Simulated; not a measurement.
# Band-structure calculation, with input and output: ZrO₂

ZrO₂ (Immm, 3 atoms in the cell), computed with DFT, PBE, plane waves, PAW, no spin polarisation.

The structure was built on a prototype by a generator. The geometry comes from this level: r2SCAN (a point of a series of strains). It belongs to a series of runs on one base structure; here: shear_xy strain -5.4%. Figures and captions count atoms from 1; the log counts them from 0 in places.

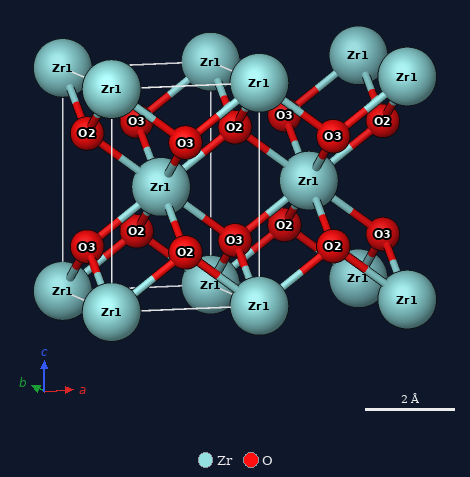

*The structure as given in the input (ball-and-stick view of the cell 2 times as large as that of the calculation, set on its symmetry axes, repeated 2 × 1 × 1, seen slightly off an axis; atoms are numbered from 1 in the order of the input).*

### Input
```yaml
crystal:
  lattice:
    - [-0.0684527955, 2.5447135868, 2.5447135868]
    - [2.5447135868, -0.0684527955, 2.5447135868]
    - [2.4762607913, 2.4762607913, 0.0]
  atoms:
    - { symbol: Zr, position: [0.0, 0.0, 0.0] }
    - { symbol: O, position: [0.253622964, 0.253622964, 0.246377036] }
    - { symbol: O, position: [0.746377036, 0.746377036, 0.753622964] }
kpoints:
  mp_grid: { grid: [8, 8, 8] }
  band_path:
    path:
      - [0.0, 0.0, 0.0]
      - [0.5, 0.0, 0.5]
      - [0.625, 0.25, 0.625]
      - [0.375, 0.375, 0.75]
      - [0.5, 0.5, 0.5]
      - [0.5, 0.25, 0.75]
      - [0.5, 0.5, 0.0]
    npoints: 1
hamiltonian:
  xc: pbe
scf:
  occupations: { method: fermi_dirac, width: 0.02 }
  n_extra_bands: 4
output:
  forces: true
  stress: true
  eigenvalues: true
  write_density: true
  write_potential: true
  elf: true
  volumetric_format: npy
```

Command:
```bash
dft run input.yaml --threads 4 --pin off --max-ram 3686MiB --backend cpu --events-out ev --progress --plain --runs-dir out
```

### Log
```
scf.n_extra_bands = 4 over 12 filled bands (N_el = 24.0): the run solves 16 bands
Engine: dft, x86_64-unknown-linux-gnu
Pseudopotentials: kind: paw
Pseudopotential: Zr, paw, valence charge 12, recommended cutoff 420 eV (normal), Zr.paw
Pseudopotential: O, paw, valence charge 6, recommended cutoff 420 eV (normal), O.paw
Functional definition: PBE
  parameter kappa = 0.804
  parameter beta = 0.06672455060314922
  exchange = pbe_x(kappa = kappa, mu = beta*pi^2/3)
  correlation = pbe_c(beta = beta)
Crystal: 3 atoms, lattice volume = 32.933 Å³
Basis set: ecut = 420 eV, 643 PW (Γ), exchange–correlation on 50×50×48 points (8 copies of the dense FFT grid, shifted against one another)
Bands: 16, of which v1, the nominal top of the filled ones, is band 12 counted from 1 (11 counted from 0)
Symmetry: 8 space group operations
Space group: Immm (ITA 71), of the structure as read, at distance tolerance 3.2e-5 Å
k-points: 95 of 512
Non-local potential: Zr, projectors of the file, l = 0: 3, l = 1: 2, l = 2: 2, l = 3: 2
Non-local potential: O, projectors of the file, l = 0: 2, l = 1: 2, l = 2: 1
PAW form: soft (Blöchl's): semilocal exchange-correlation on the pseudo side does not see the compensation charge
PAW one-centre angular grid: Zr, 590 points (default); XC on 64 Gauss nodes
PAW one-centre angular grid: O, 110 points (default); XC on 64 Gauss nodes
Initial density: superposition of atomic densities (neutral atoms: chi_scale 0, normalization atom), corrected by the library's trained network
Initial wavefunctions: pseudopotential atomic-orbital guess
Functional: x = pbe(κ = 0.804, μ = 0.2195149727645171), c = pbe(β = 0.06672455060314922)
SCF iter   1: F=—  HF=-5323.793889 eV  |F-HF|=—  |Δ(HF+E_count)|=         —  Δρ=2.11e-3  dr2=9.18e-4  ethr=1.77e-3  ⟨swp⟩=6.0  Hψ=7147  notcnv=0
preconditioner: auto → none  [insulator: Δε(μ)=3.384 eV  Ē_g=17.260 eV  σ=0.020 eV  W_gap=1.00  n_scr=14 (ndim 8)  ℏωp=30.3 eV  f_vac=0.023  D(μ)=0.00/eV (n_scr^D=0)  ε∞_Penn≈4.1]
SCF iter   2: F=—  HF=-5323.794052 eV  |F-HF|=—  |Δ(HF+E_count)|=   1.63e-4  Δρ=1.44e-3  dr2=5.16e-4  ethr=3.82e-6  ⟨swp⟩=2.0  Hψ=3799  notcnv=0
SCF iter   3: F=—  HF=-5323.793959 eV  |F-HF|=—  |Δ(HF+E_count)|=   9.27e-5  Δρ=5.92e-4  dr2=1.99e-5  ethr=2.15e-6  ⟨swp⟩=2.0  Hψ=2108  notcnv=0
SCF iter   4: F=—  HF=-5323.794086 eV  |F-HF|=—  |Δ(HF+E_count)|=   1.27e-4  Δρ=1.60e-4  dr2=1.53e-6  ethr=8.31e-8  ⟨swp⟩=2.0  Hψ=2497  notcnv=0
iter 5 did not close the SCF: its close was put off for the readings that it lacked (scf_convergence_deferred on its scf_iter line)
SCF iter   5: F=-5323.794093 eV  HF=-5323.794093 eV  |F-HF|=7.22e-8  |Δ(HF+E_count)|=   6.68e-6  Δρ=1.61e-5  dr2=2.33e-8  ethr=6.36e-9  ⟨swp⟩=2.0  Hψ=2659  notcnv=0
SCF iter   6: F=-5323.794093 eV  HF=-5323.794093 eV  |F-HF|=8.60e-10  |Δ(HF+E_count)|=   7.98e-8  Δρ=2.12e-6  dr2=4.56e-10  ethr=9.69e-11  ⟨swp⟩=5.6  Hψ=8788  notcnv=0
SCF 1 converged in 6 iterations: F = -5323.794093 eV  dr2 = 4.56e-10
  greatest PAW one-centre occupation: 0.995 electrons in one spin orbital (limit 2), on the Zr atom at site 0 (counted from 0), in its partial waves of l = 0
NSCF: frozen V_eff on 7 k-points
SCF converged after 6 iterations
Free energy (F): -5323.794093 eV
Harris-Foulkes:  -5323.794093 eV  (|F-HF|=8.60e-10)
Internal energy: -5323.794093 eV  (E = F + TS)
E sigma→0 (E₀):  -5323.794093 eV
Fermi energy:    13.848871 eV
--- Per-component energies (eV) ---
  E_band       = -60.496548
  E_kinetic    = 688.146303
  E_local      = -1139.353515  (includes V_loc(G=0)·N_el)
  E_nonlocal   = 171.161798
  E_hartree    = 376.315530
  E_xc         = -312.165257
  E_vxc        = -383.119066  (∫ρ·V_xc dr)
  E_paw        = -3268.860421  (= ΣΔE_a)
  E_vpaw       = -149.967918  (= ΣTr[D̂ρ^β])
  E_aug_tail   = 0.004980  (compensation charges beyond the density's cutoff)
  E_ewald      = -1839.043511
  E_smearing   = -0.000000  (= −TS)
  E_closure    = -0.000000  (closes the sum)
  Σ components = -5323.794093   (vs F -5323.794093, Δ=0.00e0)
--- Forces (eV/Å), atoms counted from 1 ---
  atom   1  Zr     0.00000000     0.00000000    -0.00000000
  atom   2  O     -0.00000000    -0.00000000     0.02431993
  atom   3  O      0.00000000     0.00000000    -0.02431993
  max |Σ_I F_I| component: 1.58e-30 eV/Å
--- Stress (GPa, compression-positive) ---
        4.273913       3.653195       0.000000
        3.653195       4.273913      -0.000000
        0.000000      -0.000000       4.114907
  P = ⅓ Tr σ = 4.2209 GPa (42.209 kbar)
--- Band table (eV; the first three rows and the last of 95) ---
  k-point 0: bands = ["-35.9060", "-13.7321", "-13.7312", "-13.7186", "-6.0365", "-3.4667", "6.8503", "6.9245", "7.0263", "11.5765", "11.6335", "11.6861", "15.5191", "15.5496", "18.7575", "21.3698"]
  k-point 1: bands = ["-35.8983", "-13.8416", "-13.7425", "-13.7400", "-5.8043", "-3.6387", "7.0125", "7.1082", "7.4292", "11.2029", "11.3448", "11.3729", "15.8339", "15.8452", "19.2181", "21.1328"]
  k-point 2: bands = ["-35.8795", "-14.1092", "-13.7696", "-13.7675", "-5.3182", "-3.9332", "7.4142", "7.4772", "8.4238", "10.4652", "10.8210", "10.8768", "16.2146", "16.3428", "19.0189", "20.6873"]
  k-point 94: bands = ["-35.8436", "-14.4698", "-13.9193", "-13.8807", "-4.6943", "-3.9024", "6.2404", "8.8526", "9.1922", "10.3927", "10.9362", "12.1633", "15.9666", "16.9187", "17.9849", "19.0852"]
```

### File bands.tsv
```
# k_distance	band_0	band_1	band_2	band_3	band_4	band_5	band_6	band_7	band_8	band_9	band_10	band_11	band_12	band_13	band_14	band_15
# fermi_ev = 13.848871
# lock_threshold_ev = 1e-6
# [0, 0, 0] at k_distance = 0.000000
# [0.5, 0, 0.5] at k_distance = 1.235897
# [0.625, 0.25, 0.625] at k_distance = 1.672616
# [0.375, 0.375, 0.75] at k_distance = 2.415620
# [0.5, 0.5, 0.5] at k_distance = 3.178658
# [0.5, 0.25, 0.75] at k_distance = 4.052096
# [0.5, 0.5, 0] at k_distance = 5.927075
# levels_relative_to = fermi_ev
# free_energy_ev = -5323.794093
# largest_residual_norms_ev = 1.402e-3 7.358e-4 9.444e-4 7.044e-4 2.271e-4 6.915e-4 4.815e-4 1.202e-3 1.141e-3 1.103e-3 1.150e-3 1.445e-3 1.272e-3 1.690e-3 1.466e-3 1.672e-3
0.000000	-49.754903	-27.580994	-27.580055	-27.567476	-19.885351	-17.315591	-6.998532	-6.924326	-6.822620	-2.272379	-2.215377	-2.162786	1.670247	1.700705	4.908627	7.520937
1.235897	-49.690593	-28.331115	-27.747914	-27.747535	-18.542819	-17.756327	-7.605769	-4.822823	-4.819479	-3.219556	-3.202440	-1.690863	2.129957	3.089009	4.040536	5.601764
1.672616	-49.692156	-28.184491	-27.925461	-27.713950	-18.385125	-17.916424	-6.994178	-5.302260	-4.753823	-3.887958	-2.910041	-2.020940	2.358335	3.090543	4.328355	5.151761
2.415620	-49.690610	-28.157632	-27.958714	-27.729453	-18.321430	-17.972592	-6.923712	-5.238574	-4.924805	-3.687753	-3.104044	-2.011994	2.426822	3.026253	4.560336	5.418274
3.178658	-49.701729	-28.297464	-27.659552	-27.651183	-18.969217	-17.603691	-5.936170	-5.890010	-4.215037	-4.192490	-3.424089	-3.186270	2.233634	2.532215	4.644386	6.550203
4.052096	-49.691458	-28.050641	-28.045495	-27.754508	-18.132854	-18.130870	-6.422193	-6.337376	-4.078676	-4.071598	-3.038698	-1.883341	2.779260	2.895651	4.498487	4.614406
5.927075	-49.692424	-28.318719	-27.768189	-27.729603	-18.543172	-17.751239	-7.608468	-4.996247	-4.656631	-3.456177	-2.912706	-1.685565	2.117738	3.069845	4.136010	5.236370
```

### File rho_z.tsv
```
# z_ang	rho[e/angstrom^3]
# format = dft-planar-average/11
# lattice	-0.068452795	2.544713587	2.544713587
# lattice	2.544713587	-0.068452795	2.544713587
# lattice	2.476260791	2.476260791	0.000000000
# sites	3
# site	40	0.000000000	0.000000000	0.000000000
# site	8	1.238130396	1.238130396	1.290795605
# site	8	3.714391187	3.714391187	3.798631569
0.000000	9.417889e-1
0.145915	9.525495e-1
0.291830	9.775573e-1
0.437745	9.958120e-1
0.583660	9.833828e-1
0.729575	9.301168e-1
0.875490	8.413679e-1
1.021405	7.274005e-1
1.167321	5.984423e-1
1.313236	4.694438e-1
1.459151	3.628104e-1
1.605066	2.971807e-1
1.750981	2.760964e-1
1.896896	2.971807e-1
2.042811	3.628104e-1
2.188726	4.694438e-1
2.334641	5.984423e-1
2.480556	7.274005e-1
2.626471	8.413679e-1
2.772386	9.301168e-1
2.918301	9.833828e-1
3.064216	9.958120e-1
3.210131	9.775573e-1
3.356047	9.525495e-1
```

### File v_z.tsv
```
# z_ang	v_es[eV]	v_tot[eV]
# format = dft-planar-average/11
# xc	pbe
# density_cutoff_ev	1680
# datasets	Zr=:simpson_from_first_knot:soft	O=:simpson_from_first_knot:soft
# lattice	-0.068452795	2.544713587	2.544713587
# lattice	2.544713587	-0.068452795	2.544713587
# lattice	2.476260791	2.476260791	0.000000000
# sites	3
# site	40	0.000000000	0.000000000	0.000000000
# site	8	1.238130396	1.238130396	1.290795605
# site	8	3.714391187	3.714391187	3.798631569
0.000000	-8.106629e-1	-1.466931e1
0.145915	-1.027684e0	-1.488956e1
0.291830	-1.082450e0	-1.485703e1
0.437745	-5.374232e-1	-1.408018e1
0.583660	5.654483e-1	-1.256366e1
0.729575	2.180694e0	-1.033946e1
0.875490	4.182633e0	-7.650707e0
1.021405	6.359736e0	-4.702047e0
1.167321	8.527568e0	-1.859443e0
1.313236	1.058548e1	6.115613e-1
1.459151	1.243982e1	2.856375e0
1.605066	1.396299e1	4.695867e0
1.750981	1.464129e1	5.459683e0
1.896896	1.396299e1	4.695867e0
2.042811	1.243982e1	2.856375e0
2.188726	1.058548e1	6.115613e-1
2.334641	8.527568e0	-1.859443e0
2.480556	6.359736e0	-4.702047e0
2.626471	4.182633e0	-7.650707e0
2.772386	2.180694e0	-1.033946e1
2.918301	5.654483e-1	-1.256366e1
3.064216	-5.374232e-1	-1.408018e1
3.210131	-1.082450e0	-1.485703e1
3.356047	-1.027684e0	-1.488956e1
```

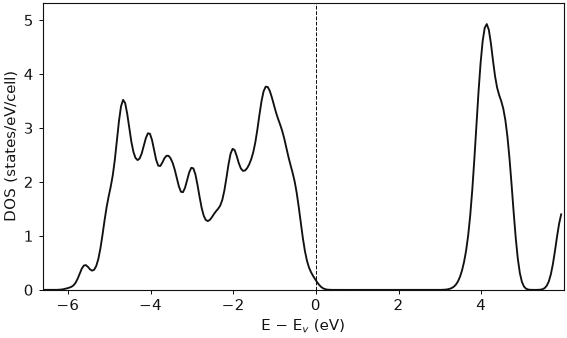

*Density of states (the curve is built from the levels of the k mesh with Gaussians 0.3 eV wide, which also blur the band edges), with energies from the valence-band top.*

There is a gap of 3.36 eV on the k-point mesh. Small ripples come from the finite k-point mesh.

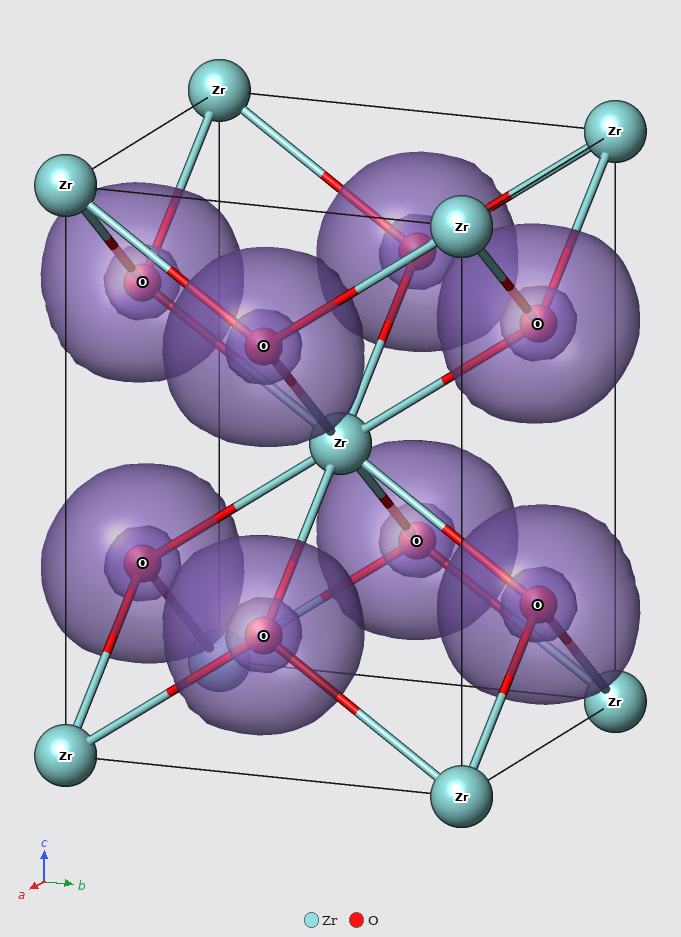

*Isosurface of the ELF at 0.65 (purple), seen slightly off an axis. Core shells and regions of very low density are left out. Sticks mark near contacts. The outline is the cell set on symmetry axes.*

Profiles from the grid: Zr–O (2.18 Å): the ELF peaks at about 0.85 in the valence shell of O, 0.6 Å from its nucleus, and drops to about 0.20 between the two atoms. Zr–O (2.23 Å): the ELF peaks at about 0.85 in the valence shell of O, 0.6 Å from its nucleus, and drops to about 0.15 between the two atoms. The fields are those of the smooth PAW valence density.

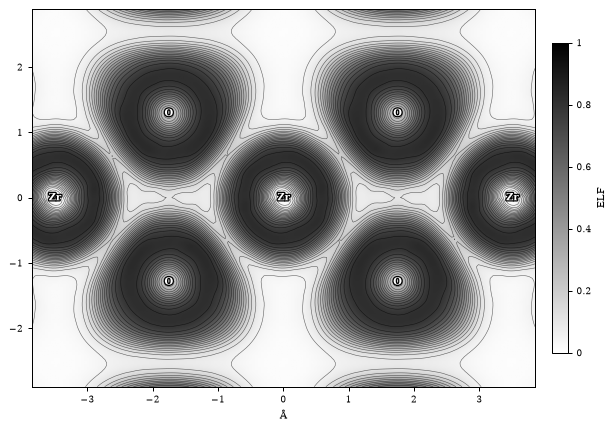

*Electron localisation function on the (010) plane of the conventional cell.*

Atoms in the plane: Zr and O. Zr–O (2.18 Å): the ELF peaks at about 0.85 in the valence shell of O, 0.6 Å from its nucleus, and drops to about 0.20 between the two atoms. The strong features right at Zr lie inside the PAW spheres (semicore, d or f shells) and say nothing about bonding.

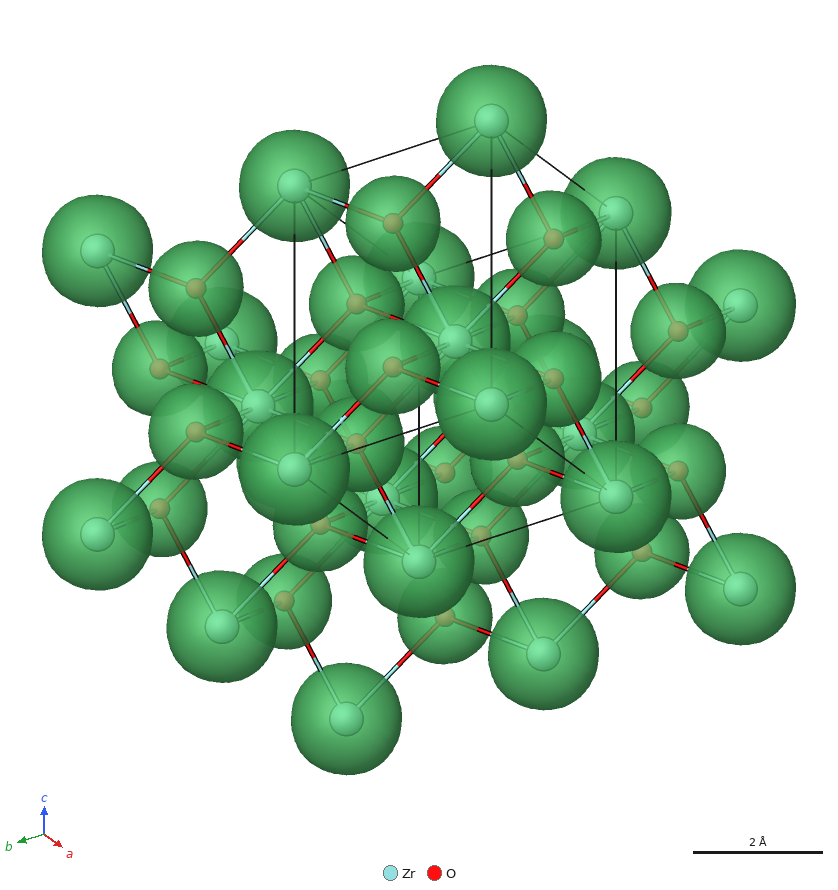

*Isosurface of the valence charge density (pseudo) at 1 e/Å³ (green), seen at an oblique angle. Sticks mark near contacts. The outline is the cell set on symmetry axes.*

At this value the density breaks into separate islands; it holds about 65 % of the electrons treated as valence (semicore included). It is pinched off along the Zr–O (2.18 Å) and Zr–O (2.23 Å) contacts. On the grid the lowest density along these lines, outside the cores, is 0.56 e/Å³ (Zr–O, 2.18 Å) and 0.48 e/Å³ (Zr–O, 2.23 Å).

### Results in brief

```tsv
quantity	value
outcome	converged
space group (tolerance 0.01 Å)	Immm (71)
electrons treated	24
free energy	−5323.7941 eV
Fermi energy	13.849 eV
gap on the k-point mesh	3.36 eV
pressure	4.22 GPa
largest force (length of the vector)	0.024 eV/Å
hardware	4 threads of Intel Xeon (Emerald Rapids), 192 GiB of memory available, shared host
wall time	0.95 s (CPU time 2.9 s)
peak memory	0.4 GiB
```
